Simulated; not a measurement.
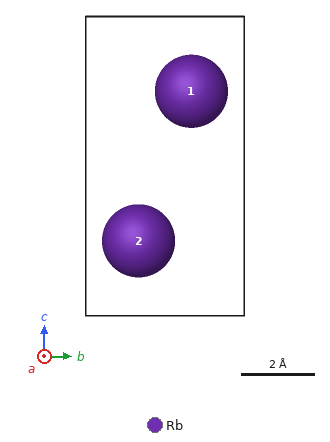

*The structure as given in the input (spheres-only view of the cell of the calculation, along the a axis; atoms are numbered from 1 in the order of the input).*

**Run report: Rb, geometry relaxation**

- system: Rb (P6₃/mmc, 2 atoms in the cell)
- method: DFT PBE, spin-orbit coupling, plane waves, PAW

The structure was made by a generator; it need not be a known phase. It belongs to a series of runs on one base structure; here: volume 91.402 Å³/atom. Figures and captions count atoms from 1; the log counts them from 0 in places.

**The input**
```yaml
crystal:
  lattice:
    - [5.0558407043, 0.0, 0.0]
    - [-2.5279203521, 4.3784864874, 0.0]
    - [0.0, 0.0, 8.2578731503]
  atoms:
    - { symbol: Rb, position: [0.3333333333, 0.6666666667, 0.75] }
    - { symbol: Rb, position: [0.6666666667, 0.3333333333, 0.25] }
basis:
  ecutwfc: 420
  ecutrho_ratio: 4
kpoints:
  mp_grid: { grid: [10, 10, 6] }
hamiltonian:
  xc: pbe
scf:
  occupations: { method: gaussian, width: 0.05 }
output:
  forces: true
  stress: true
  eigenvalues: true
  populations: true
magnetization:
  noncollinear: true
  spin_orbit: true
relax:
  f_tol: 0.01
  max_steps: 40
  cell: { stress_tol: 0.1, fix: [volume] }
```

**Output**
```
Engine: dft, aarch64-unknown-linux-gnu
Pseudopotentials: kind: paw_fr
Pseudopotential: Rb, paw_fr, valence charge 9, recommended cutoff 420 eV (normal), Rb.paw#standard-fr
Functional definition: PBE
  parameter kappa = 0.804
  parameter beta = 0.06672455060314922
  exchange = pbe_x(kappa = kappa, mu = beta*pi^2/3)
  correlation = pbe_c(beta = beta)
non-collinear run that drives no moment, with spin-orbit: no starting moment large enough to seed its density (crystal.atoms[].spin), no starting occupations that ask for one, no magnetisation constraint and no magnetic field, so the semilocal B_xc is pinned to zero
Crystal: 2 atoms, lattice volume = 182.804 Å³
Basis set: ecut = 420 eV, 3633 PW (Γ), exchange–correlation on 72×72×120 points (8 copies of the dense FFT grid, shifted against one another)
Bands: 26, of which v1, the nominal top of the filled ones, is band 18 counted from 1 (17 counted from 0)
Symmetry: 24 space group operations + 24 with time reversal
Magnetic group: BNS 194.264 (UNI 1494), of the structure as read, at distance tolerance 5.7e-5 Å
k-points: 56 of 600
Projection manifold: j_resolved (fully-relativistic pseudo-atomic orbitals)
Non-local potential: Rb, projectors of the file, l = 0: 3, l = 1: 4, l = 2: 4
PAW form: soft (Blöchl's): semilocal exchange-correlation on the pseudo side does not see the compensation charge
PAW one-centre angular grid: Rb, 110 points (default); XC on 64 Gauss nodes
Initial density: superposition of atomic densities (chi_scale 0.1, normalization cell)
Initial wavefunctions: pseudopotential atomic-orbital guess
Functional: x = pbe(κ = 0.804, μ = 0.2195149727645171), c = pbe(β = 0.06672455060314922)
SCF iter   1: F=—  HF=-6535.734747 eV  |F-HF|=—  |Δ(HF+E_count)|=         —  Δρ=2.58e-3  dr2=3.71e-2  dr2_m=0.00e0 (ungated)  ethr=3.10e-3  |M|=0.00e0 ∫|m|=0.00e0 μB  |m|>n=0.0e0 m-floor=0.0e0 τ_xc=0.0e0  β_m=0.30  ⟨swp⟩=11.8  Hψ=4863  notcnv=0  defer=6
preconditioner: auto → Kerker (q_TF=auto, 1.854 Å⁻¹)  [metal: Δε(μ)=0.021 eV  Ē_g=2.259 eV  σ=0.050 eV  W_gap=0.23  n_scr=22 (ndim 8)  ℏωp=3.9 eV  f_vac=0.000  D(μ)=1.98/eV (n_scr^D=2)]
spin=Noncollinear: Kerker preconditioning applied to the charge; magnetization (m_x, m_y, m_z) channels mix plain (no charge-response kernel on spin).
SCF iter   2: F=—  HF=-6535.732342 eV  |F-HF|=—  |Δ(HF+E_count)|=   2.41e-3  Δρ=1.99e-3  dr2=2.43e-2  dr2_m=0.00e0 (ungated)  ethr=2.06e-4  |M|=0.00e0 ∫|m|=0.00e0 μB  |m|>n=0.0e0 m-floor=0.0e0 τ_xc=0.0e0  β_m=0.59  ⟨swp⟩=1.5  Hψ=991  notcnv=0  defer=66
SCF iter   3: F=—  HF=-6535.728239 eV  |F-HF|=—  |Δ(HF+E_count)|=   4.10e-3  Δρ=8.60e-4  dr2=2.56e-3  dr2_m=0.00e0 (ungated)  ethr=1.35e-4  |M|=0.00e0 ∫|m|=0.00e0 μB  |m|>n=0.0e0 m-floor=0.0e0 τ_xc=0.0e0  β_m=0.82  ⟨swp⟩=2.2  Hψ=1222  notcnv=0  defer=66
SCF iter   4: F=—  HF=-6535.728745 eV  |F-HF|=—  |Δ(HF+E_count)|=   5.06e-4  Δρ=5.20e-4  dr2=3.09e-4  dr2_m=0.00e0 (ungated)  ethr=1.42e-5  |M|=0.00e0 ∫|m|=0.00e0 μB  |m|>n=0.0e0 m-floor=0.0e0 τ_xc=0.0e0  β_m=0.74  ⟨swp⟩=2.7  Hψ=1166  notcnv=0  defer=66
SCF iter   5: F=—  HF=-6535.728667 eV  |F-HF|=—  |Δ(HF+E_count)|=   7.88e-5  Δρ=7.93e-5  dr2=1.43e-5  dr2_m=0.00e0 (ungated)  ethr=1.72e-6  |M|=0.00e0 ∫|m|=0.00e0 μB  |m|>n=0.0e0 m-floor=0.0e0 τ_xc=0.0e0  β_m=0.87  ⟨swp⟩=2.3  Hψ=1113  notcnv=0  defer=66
SCF iter   6: F=—  HF=-6535.728633 eV  |F-HF|=—  |Δ(HF+E_count)|=   3.41e-5  Δρ=2.00e-5  dr2=2.13e-6  dr2_m=0.00e0 (ungated)  ethr=7.97e-8  |M|=0.00e0 ∫|m|=0.00e0 μB  |m|>n=0.0e0 m-floor=0.0e0 τ_xc=0.0e0  β_m=0.94  ⟨swp⟩=1.7  Hψ=719  notcnv=0  defer=68
SCF iter   7: F=—  HF=-6535.728634 eV  |F-HF|=—  |Δ(HF+E_count)|=   1.19e-6  Δρ=5.29e-6  dr2=1.43e-7  dr2_m=0.00e0 (ungated)  ethr=1.18e-8  |M|=0.00e0 ∫|m|=0.00e0 μB  |m|>n=0.0e0 m-floor=0.0e0 τ_xc=0.0e0  β_m=0.97  ⟨swp⟩=1.7  Hψ=718  notcnv=0  defer=68
SCF iter   8: F=-6535.728634 eV  HF=-6535.728634 eV  |F-HF|=1.33e-8  |Δ(HF+E_count)|=   5.36e-8  Δρ=1.70e-6  dr2=1.24e-8  dr2_m=0.00e0 (ungated)  ethr=5.56e-10  |M|=0.00e0 ∫|m|=0.00e0 μB  |m|>n=0.0e0 m-floor=0.0e0 τ_xc=0.0e0  ⟨swp⟩=11.5  Hψ=3676  notcnv=0
SCF 1 converged in 8 iterations: F = -6535.728634 eV  dr2 = 1.24e-8
  greatest PAW one-centre occupation: 0.975 electrons in one spin orbital (limit 2), on the Rb atom at site 1 (counted from 0), in its partial waves of l = 0
relax step   1: F+E_penalty+E_count = -6535.72863376 eV  Δ(F+E_penalty+E_count) = +0.000e0 eV  max|allowed force component| = 1.388e-17 eV/Å  Δτ_max = 0.0000 Å  P = +0.000 GPa  Ω = 182.804 Å³  fix = [volume]  reactions: volume +0.000 GPa  (8 SCF iters, dr2 threshold 1.00e-7 eV, accepted)
Projection manifold: j_resolved (fully-relativistic pseudo-atomic orbitals)
Initial density: handed on by an earlier stage of this run
Initial wavefunctions: pseudopotential atomic-orbital guess (no wavefunctions were taken with the density)
iter 1 solved again at ethr=1.35e-7 eV; its pass at ethr=3.10e-3 eV (dr2=2.43e-5 eV) is discarded
SCF iter   1: F=—  HF=-6535.728680 eV  |F-HF|=—  |Δ(HF+E_count)|=         —  Δρ=1.83e-6  dr2=1.27e-8  dr2_m=0.00e0 (ungated)  ethr=1.35e-7  |M|=0.00e0 ∫|m|=0.00e0 μB  |m|>n=0.0e0 m-floor=0.0e0 τ_xc=0.0e0  β_m=0.30  ⟨swp⟩=3.7  Hψ=7201  notcnv=0
preconditioner: auto → Kerker (q_TF=auto, 1.854 Å⁻¹)  [metal: Δε(μ)=0.021 eV  Ē_g=2.253 eV  σ=0.050 eV  W_gap=0.23  n_scr=22 (ndim 8)  ℏωp=3.9 eV  f_vac=0.000  D(μ)=1.97/eV (n_scr^D=2)]
spin=Noncollinear: Kerker preconditioning applied to the charge; magnetization (m_x, m_y, m_z) channels mix plain (no charge-response kernel on spin).
SCF iter   2: F=—  HF=-6535.728634 eV  |F-HF|=—  |Δ(HF+E_count)|=   4.66e-5  Δρ=1.45e-6  dr2=9.40e-9  dr2_m=0.00e0 (ungated)  ethr=7.05e-11  |M|=0.00e0 ∫|m|=0.00e0 μB  |m|>n=0.0e0 m-floor=0.0e0 τ_xc=0.0e0  β_m=0.65  ⟨swp⟩=3.0  Hψ=1608  notcnv=0
SCF iter   3: F=—  HF=-6535.728634 eV  |F-HF|=—  |Δ(HF+E_count)|=   9.29e-9  Δρ=1.06e-6  dr2=2.35e-9  dr2_m=0.00e0 (ungated)  ethr=5.22e-11  |M|=0.00e0 ∫|m|=0.00e0 μB  |m|>n=0.0e0 m-floor=0.0e0 τ_xc=0.0e0  β_m=0.61  ⟨swp⟩=1.7  Hψ=787  notcnv=0
SCF iter   4: F=—  HF=-6535.728634 eV  |F-HF|=—  |Δ(HF+E_count)|=   1.27e-9  Δρ=9.68e-7  dr2=8.33e-10  dr2_m=0.00e0 (ungated)  ethr=1.30e-11  |M|=0.00e0 ∫|m|=0.00e0 μB  |m|>n=0.0e0 m-floor=0.0e0 τ_xc=0.0e0  β_m=0.81  ⟨swp⟩=1.7  Hψ=787  notcnv=0
SCF iter   5: F=-6535.728634 eV  HF=-6535.728634 eV  |F-HF|=1.09e-11  |Δ(HF+E_count)|=  1.46e-11  Δρ=9.28e-8  dr2=3.58e-11  dr2_m=0.00e0 (ungated)  ethr=1.00e-12  |M|=0.00e0 ∫|m|=0.00e0 μB  |m|>n=0.0e0 m-floor=0.0e0 τ_xc=0.0e0  ⟨swp⟩=5.1  Hψ=3713  notcnv=0
SCF 2 converged in 5 iterations: F = -6535.728634 eV  dr2 = 3.58e-11
relax step   2: F+E_penalty+E_count = -6535.72863376 eV  Δ(F+E_penalty+E_count) = -1.745e-9 eV  max|allowed force component| = 1.908e-17 eV/Å  Δτ_max = 0.0000 Å  P = +0.000 GPa  Ω = 182.804 Å³  fix = [volume]  reactions: volume +0.000 GPa  stress off target by 4.24e-2 GPa on what of the cell is left free  SCF on the basis re-selected at this cell (its energy is not comparable with the rows above)  (5 SCF iters)
```

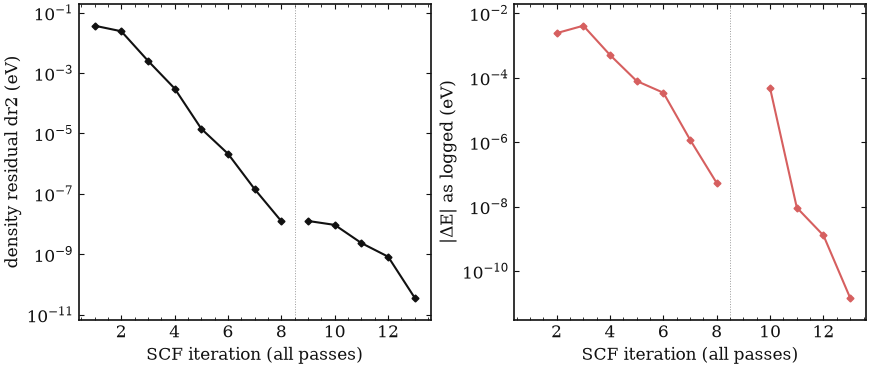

*Convergence of the self-consistent field: density residual dr2 and size of the energy change against the SCF iteration. The dotted lines part the SCF passes of the relaxation: geometry steps, rejected trials and re-solves on a re-selected basis.*

The passes take 8 and 5 iterations.

```
basis re-selected at this cell: Δ(F+E_penalty+E_count) = -1.745e-9 eV, ΔP = -0.000 GPa vs the last step (what re-selecting the basis moved, of the pressure what is left beyond the Pulay correction that the steps carried, after the strain that the cell walked since its last selection, with what the two solves' SCF thresholds leave and, on support functions, any second-order correction that the steps lacked; it is no measure of the basis error at this ecutwfc). This SCF's stress stands 4.24e-2 GPa from its target on what of the cell is left free (relax.cell.stress_tol is 1.00e-1 GPa) and its largest allowed force component is 1.91e-17 eV/Å (relax.f_tol is 1.00e-2 eV/Å): within both
SCF converged after 5 iterations
Magnetization: |M| = 0.0000 μB,  M = (+0.0000, +0.0000, +0.0000) μB
Absolute magnetization: 0.0000 μB (∫|m|)
  site 0: m = (+0.0000, +0.0000, +0.0000) μB, |m| = 0.0000 μB  (R = 2.09 Å)
  site 1: m = (+0.0000, +0.0000, +0.0000) μB, |m| = 0.0000 μB  (R = 2.09 Å)
Free energy (F): -6535.728634 eV
Harris-Foulkes:  -6535.728634 eV  (|F-HF|=1.09e-11)
Internal energy: -6535.726177 eV  (E = F + TS)
E sigma→0 (E₀):  -6535.727405 eV
Entropy (-TS):   -0.002457 eV (-1.228 meV/atom)
Fermi energy:    1.902223 eV
--- Per-component energies (eV) ---
  E_band       = -238.257391
  E_kinetic    = 381.448141
  E_local      = -1419.529507  (includes V_loc(G=0)·N_el)
  E_nonlocal   = 347.280593
  E_hartree    = 398.433493
  E_xc         = -258.449539
  E_vxc        = -270.244385  (∫ρ·V_xc dr)
  E_paw        = -5237.071593  (= ΣΔE_a)
  E_vpaw       = -74.079135  (= ΣTr[D̂ρ^β])
  E_aug_tail   = -0.000002  (compensation charges beyond the density's cutoff)
  E_ewald      = -747.837765
  E_smearing   = -0.002457  (= −TS)
  E_closure    = -0.000000  (closes the sum)
  Σ components = -6535.728634   (vs F -6535.728634, Δ=0.00e0)
--- Forces (eV/Å), atoms counted from 1 ---
  atom   1  Rb     0.00000000     0.00000000     0.00000000
  atom   2  Rb    -0.00000000    -0.00000000     0.00000000
  max |Σ_I F_I| component: 1.16e-18 eV/Å
--- Stress (GPa, compression-positive) ---
        0.021253      -0.000000       0.000000
       -0.000000       0.021253       0.000000
        0.000000       0.000000      -0.042385
  P = ⅓ Tr σ = 0.0000 GPa (0.000 kbar)
--- Band table (eV; the first three rows and the last of 56) ---
  k-point 0: bands = ["-26.9656", "-26.9656", "-26.9619", "-26.9619", "-11.6521", "-11.6521", "-11.6165", "-11.6165", "-10.8017", "-10.8017", "-10.7463", "-10.7463", "-10.7327", "-10.7327", "-10.7322", "-10.7322", "-0.0423", "-0.0423", "2.0566", "2.0566", "2.5773", "2.5773", "5.3838", "5.3838", "5.3998", "5.3998"]
  k-point 1: bands = ["-26.9653", "-26.9653", "-26.9621", "-26.9621", "-11.6497", "-11.6497", "-11.6188", "-11.6188", "-10.7973", "-10.7973", "-10.7454", "-10.7454", "-10.7371", "-10.7371", "-10.7336", "-10.7336", "0.0350", "0.0350", "1.6442", "1.6442", "3.0079", "3.0079", "5.2805", "5.2805", "5.3670", "5.3670"]
  k-point 2: bands = ["-26.9646", "-26.9646", "-26.9628", "-26.9628", "-11.6430", "-11.6430", "-11.6252", "-11.6252", "-10.7849", "-10.7849", "-10.7502", "-10.7502", "-10.7429", "-10.7429", "-10.7361", "-10.7361", "0.2622", "0.2622", "1.0994", "1.0994", "3.6189", "3.6189", "4.8179", "4.8179", "5.3620", "5.3620"]
  k-point 55: bands = ["-26.9610", "-26.9610", "-26.9610", "-26.9610", "-11.6594", "-11.6594", "-11.6587", "-11.6587", "-10.8086", "-10.8086", "-10.7927", "-10.7927", "-10.7752", "-10.7752", "-10.7599", "-10.7599", "2.7030", "2.7030", "2.7119", "2.7119", "3.2167", "3.2167", "3.2257", "3.2257", "3.4457", "3.4457"]
--- Relaxed structure (1 steps of the walk, 1 accepted, 1 SCFs on fresh bases) ---
  F+E_penalty+E_count = -6535.72863376 eV   max|allowed force component| = 1.908e-17 eV/Å   (the final SCF, on the basis selected at the relaxed cell)
  cell:  # Å, volume = 182.8040 Å³
    - [5.055840704293529, -2.8867459815740333e-11, 0.0]
    - [-2.5279203521217646, 4.378486487420038, 0.0]
    - [0.0, 0.0, 8.2578731503]
  atoms:
    - { symbol: Rb, position: [0.33333333333333326, 0.6666666666666665, 0.7499999999999999] }
    - { symbol: Rb, position: [0.6666666666666667, 0.3333333333333333, 0.24999999999999997] }
--- Löwdin populations: 2 sites ---
  site symbol       q [e]
     0     Rb      8.9733
     1     Rb      8.9733
  spilling = 0.002970 (of n_electrons = 18.000000)
```

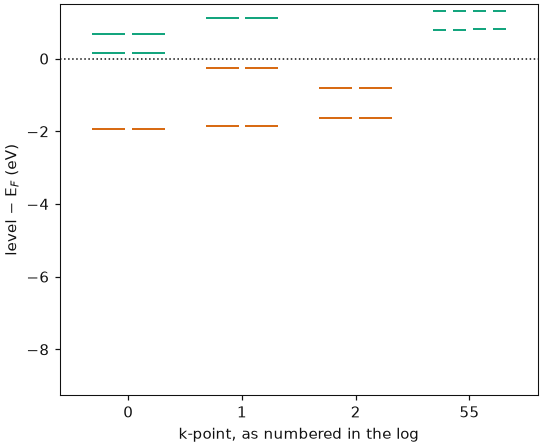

*Kohn–Sham levels near the Fermi level (dotted) at the few k-points that the log prints; levels within 0.02 eV of each other stand side by side.*

The system is metallic on the full mesh.

**Summary**

- outcome: converged
- space group (tolerance 0.01 Å): P6₃/mmc (194)
- electrons treated: 18
- free energy: −6535.7286 eV
- Fermi energy: 1.902 eV
- gap on the k-point mesh: none (metallic)
- net moment of the cell: 0.00 μB
- integrated absolute moment: 0.00 μB
- pressure: 0.00 GPa
- final volume: 182.80 Å³
- largest force (length of the vector) at the end: under 0.001 eV/Å
- final cell: a = 5.056 Å, b = 5.056 Å, c = 8.258 Å, α = 90.00°, β = 90.00°, γ = 120.00°
- hardware: 4 threads of an Arm (aarch64) CPU, shared host
- wall time: 26 s (CPU time 100 s)
- peak memory: 0.89 GiB
